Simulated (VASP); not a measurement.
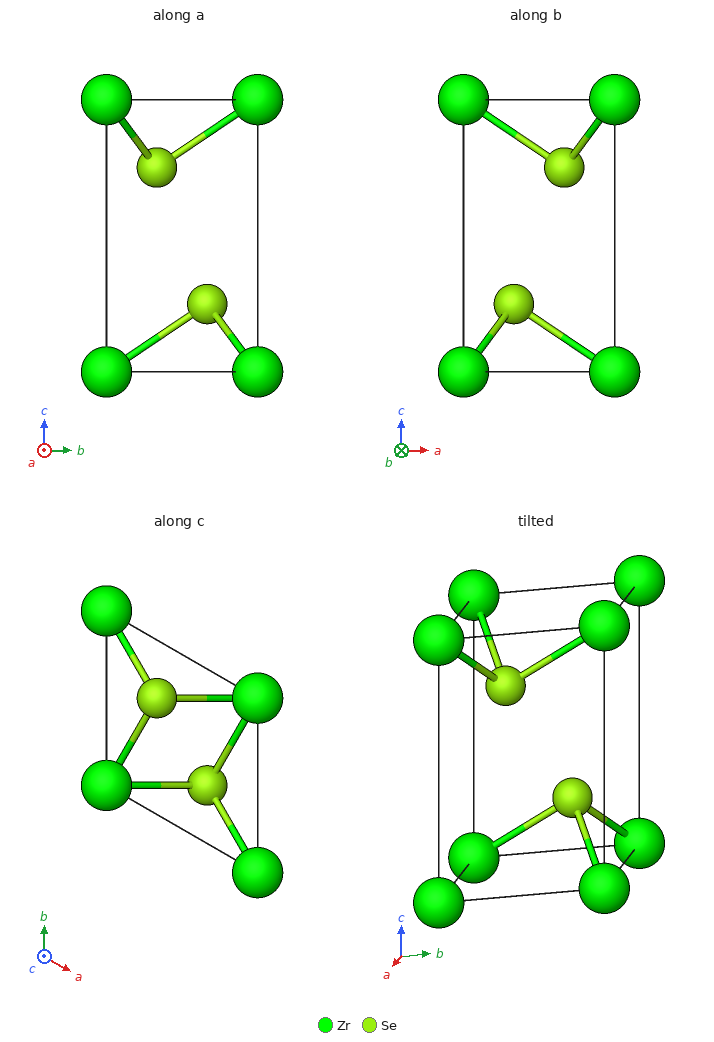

An orthographic ball-and-stick view of the structure, along the a axis, along the b axis, along the c axis and slightly off an axis. The edges of the conventional unit cell are marked.

Lattice parameters: a = 3.9018 Å, b = 3.9018 Å, c = 6.0874 Å, α = 90.000°, β = 90.000°, γ = 120.000°.

> Set out the cell and atoms as a CIF with its space group and independent sites, with free fractional coordinates to two decimals.

```cif
data_structure
_symmetry_space_group_name_H-M 'P -3 m 1'
_symmetry_Int_Tables_number 164
_cell_length_a 3.9018
_cell_length_b 3.9018
_cell_length_c 6.0874
_cell_angle_alpha 90.000
_cell_angle_beta 90.000
_cell_angle_gamma 120.000
_cell_volume 80.26
loop_
_atom_site_label
_atom_site_type_symbol
_atom_site_symmetry_multiplicity
_atom_site_Wyckoff_symbol
_atom_site_fract_x
_atom_site_fract_y
_atom_site_fract_z
_atom_site_occupancy
Zr1 Zr 1 a 0.00 0.00 0.00 1
Se1 Se 2 d 0.3333 0.6667 0.25 1
```

Starting structure: a structure type filled with these elements by a generator (whether the compound takes this form wasn't checked). The cell was then strained or its atoms displaced on purpose. It was the input of a calculation with VASP.

Cost: the PBE single point behind this (3 atoms in its input) took 2 min of wall time on one MPI rank of Intel Xeon Platinum 8488C. The command was `mpirun -np 1 vasp_std`. The host was shared with other jobs.
